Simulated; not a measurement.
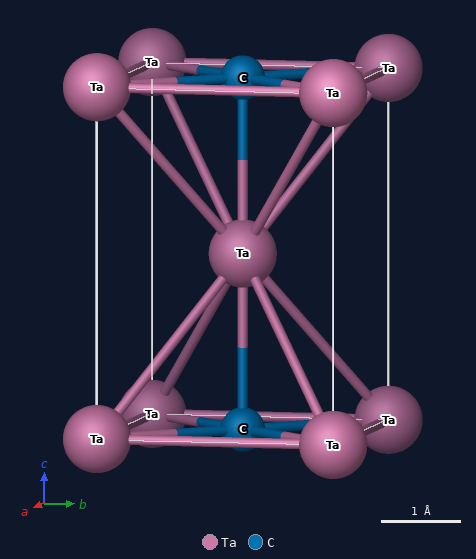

Crystal structure, ball-and-stick style, seen slightly off an axis. The lines enclose the conventional unit cell; boundary atoms appear with their images. Cell: a = 3.07 Å, b = 3.07 Å, c = 4.48 Å, α = 90.00°, β = 90.00°, γ = 90.00°.

The structure was taken from a random cell made by a generator, so it need not be a real form of the compound. Earlier steps of the study may have refined or changed the cell and positions. It went into a calculation with the program.

### Give a description of the structure.

It has the composition Ta2C. The lattice is primitive tetragonal and the space group P4/mmm (No. 123). Cell content 2 Ta, 1 C; Z = 1. Neighbours within bonding distance: Ta 14 to 16 (mean 15.0) and C 6.

Method used: DFT PBE, scalar-relativistic, plane waves, PAW. It ran with a basis cut at 420 eV, 16×16×10 k-mesh, Gaussian smearing of 0.1 eV, no spin polarisation.

### Classify it as metallic or gapped, with the value.

No gap: in this calculation bands cross the Fermi level.

### List the Bader charges.

Ta +0.67 to +1.33 e; C -2.00 e.

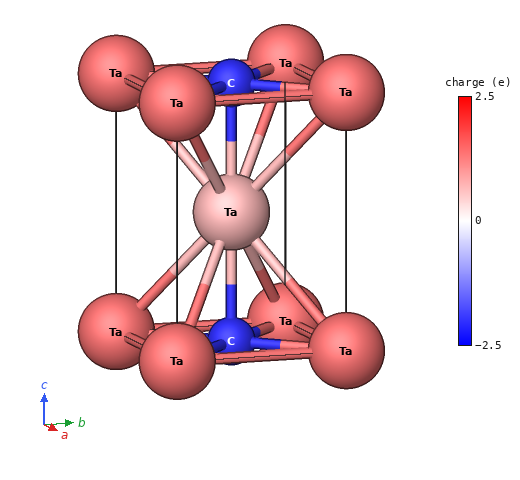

The atoms coloured by those charges. The run's cell of 3 atoms is drawn.

### Has the structure come to rest?

Yes. All forces vanish to within 0.01 eV/Å. The pressure is 0.0 GPa, close to zero.

Timing: the PBE single point behind this (3 atoms in its input) needed 45 s of wall time on one thread of Intel Xeon Platinum 8488C (Sapphire Rapids), with a peak memory of 0.58 GiB. Launch command: `dft run input.yaml --threads 1 --pin off --max-ram 2560MiB --backend cpu --events-out ev --progress --plain --runs-dir out`. The host was shared, so the time is rough. The program was a development build.
